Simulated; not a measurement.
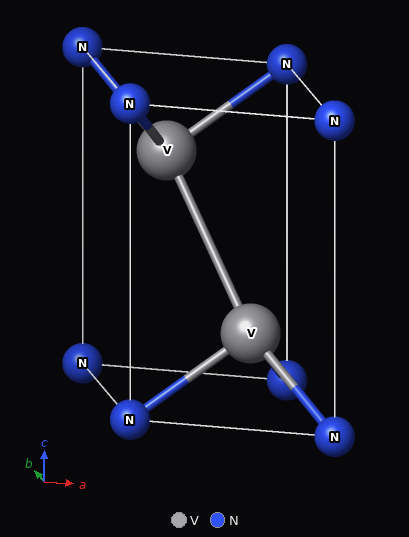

View slightly off an axis, drawn as a ball-and-stick model. The conventional unit cell is drawn as a box. Cell: a = 2.88 Å, b = 2.88 Å, c = 4.42 Å, α = 90.00°, β = 90.00°, γ = 120.00°.

The structure was taken from a structure type filled with these elements by a generator (whether the compound takes this form wasn't checked). Earlier steps of the study may have refined or changed the cell and positions. It went into a calculation with the program.

**Explain the picture.**

The stoichiometry is V$_{2}$N. Space group: P-3m1 (No. 164). Lattice: primitive hexagonal. One cell contains 2 V, 1 N, 3 atoms in all. Within bonding distance, the neighbour counts come to V 9 and N 6. Some metal-metal contacts may not be counted.

Theory: DFT PBE, scalar-relativistic, plane waves, PAW. Numerical settings: a basis cut at 420 eV, Brillouin-zone sampling on an 18×18×10 mesh, Gaussian smearing of 0.1 eV, no spin polarisation.

**What is the band gap, if any?**

No gap: in this calculation bands cross the Fermi level.

**Predict the Bader charges.**

V +0.83 e; N -1.66 e.

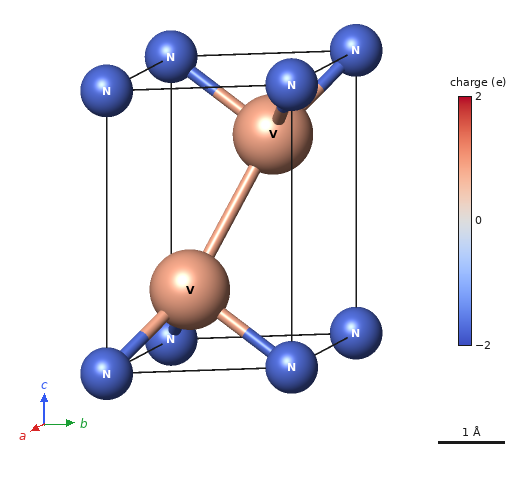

The atoms coloured by those charges. The run's cell of 3 atoms is drawn.

**Does this geometry sit at a stationary point of the energy?**

Yes. All forces vanish to within 0.01 eV/Å. The pressure is 0.0 GPa, close to zero.

Timing: the PBE single point behind this (3 atoms in its input) needed 84 s (wall time) on one thread of Intel Xeon Platinum 8259CL (Skylake/Cascade Lake), with a peak memory of 0.57 GiB. Command: `dft run input.yaml --threads 1 --pin off --max-ram 3072MiB --backend cpu --events-out ev --progress --plain --runs-dir out`. The host was shared, and the program was a development build.
